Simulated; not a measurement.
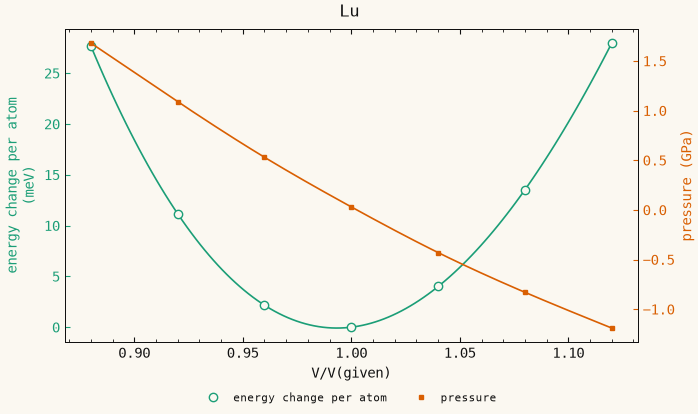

Plotted: energy change per atom and pressure against V/V(given) for Lu, space group Fd-3m (No. 227).

Cell as given: a = 5.235 Å, b = 5.235 Å, c = 5.235 Å, α = 60.00°, β = 60.00°, γ = 60.00°; 2 atoms.

How it was computed, with an electronic-structure code: plane-wave DFT, scalar-relativistic PAW made under PBE with cores redone for the functional, no dispersion; the given relaxed cell is scaled uniformly, energy at zero smearing counts from the unscaled cell, pressure at the given Fermi-Dirac smearing is positive in compression. Level: PBE, no spin polarisation.

- wave cutoff: 420 eV
- smearing width: 0.1 eV
- k mesh: 8×8×8

V(given) is 50.73 Å³/atom; the printed pressures vanish at a volume slightly off the minimum of the energy fit, as a finite basis (Pulay stress) and smearing make them.

Question: What equilibrium volume and bulk modulus follow from the curve?

Answer: A third-order Birch–Murnaghan fit gives V0 = 50.40 Å³/atom, B0 = 12.3 GPa.

Question: What does the pressure do across the range?

Answer: It falls from 1.68 GPa at V/V(given) 0.88 to −1.19 GPa at 1.12, and changes sign near 1.00.

Timing: 7 timed runs behind this (PBE equation of state; inputs of 2 atoms) took 7.6 to 12 s of wall time each (median 7.8 s), on one thread of Intel Xeon Platinum 8259CL (Skylake/Cascade Lake). The hosts were shared with other jobs. The program was a development build.
